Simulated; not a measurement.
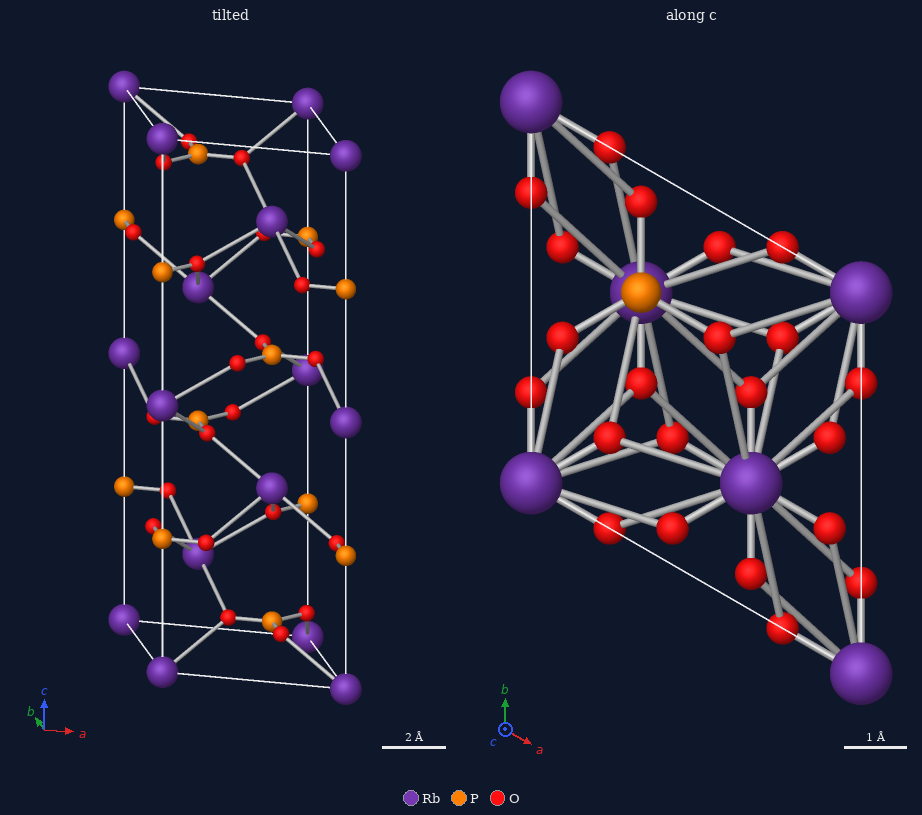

Drawn in the ball-and-stick manner and seen slightly off an axis and along the c axis. The parallelepiped is the conventional unit cell.

RbPO$_{3}$, space group R-3c (No. 167), a = 6.23 Å, b = 6.23 Å, c = 17.84 Å, α = 90.00°, β = 90.00°, γ = 120.00°.

Run with DFT, r2SCAN+rVV10, plane waves, PAW and these settings: plane-wave cutoff 500 eV, k-points about 0.31 Å⁻¹ apart, Fermi-Dirac smearing of 0.03 eV, no spin polarisation.

**How large a gap does the method give, if there is one?**

An insulator at this level, with a gap of 3.95 eV, direct.

The cell started as a structure type filled with these elements by a generator (whether the compound takes this form wasn't checked). The structure drawn was relaxed with DFT, r2SCAN+rVV10, plane waves, PAW.

Cost: the r2SCAN+rVV10 relaxation behind this (10 atoms in its input) took 60 s on 4 threads of Intel Xeon Platinum 8488C (Sapphire Rapids), with a peak memory of 1.9 GiB. The host was shared, so the time is rough. The program was a development build.
